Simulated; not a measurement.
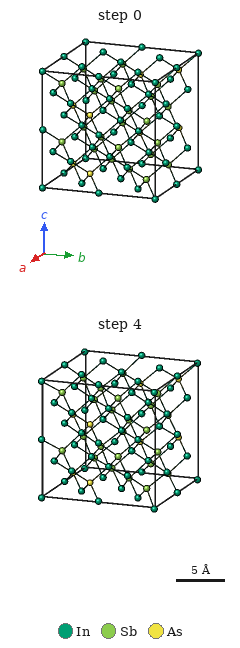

The structure of a crystal of In32Sb24As8 (a generated structure, set up in P1) before (top) and after (bottom) a relaxation, at one scale.

The picture is a ball-and-stick view of the cell of the calculation (origin shifted), seen slightly off an axis.

These are results of an electronic-structure code, DFT, PBEsol, PAW, plane waves, not measurements. Set-up: plane-wave cutoff 420 eV; k-point mesh 1 × 1 × 1; mesh shifted by (0.25, 0.25, 0.25); no spin polarisation; cell relaxed at fixed shape; force threshold 0.03 eV/Å; at most 80 steps.

What changed between the two?

Answer. The largest move relative to the cell is that of an In atom, 0.18 Å along [−2 2 −3]. Largest moves by element: In 0.18 Å, As 0.08 Å, Sb 0.07 Å. The drawn cell changes as follows: a = b = c 12.824 → 12.816 Å (−0.1 %); the volume changes by −0.2 %. Some distances before and after: As–In 2.834 → 2.649 Å, As–In 2.808 → 2.657 Å, As–In 2.784 → 2.649 Å, As–In 2.795 → 2.666 Å. Among the angles between lasting bonds that change: Sb–In–Sb 110.4° → 104.4°, As–In–As 107.4° → 113.2°, Sb–In–Sb 110.7° → 105.0°. Within 0.06 Å the space group is P1 at the start and P-42_1m at the end; at a tighter tolerance it can be lower. Over 4 geometry steps the energy falls by 31.0 meV per atom. The largest force component goes from 1.1 to 0.019 eV/Å. The pressure goes from 0.29 to 0.00 GPa. The run took 6.3 s on 1 × NVIDIA GB200 with 8 threads of Arm Neoverse-V2, peak memory 2.2 GiB.
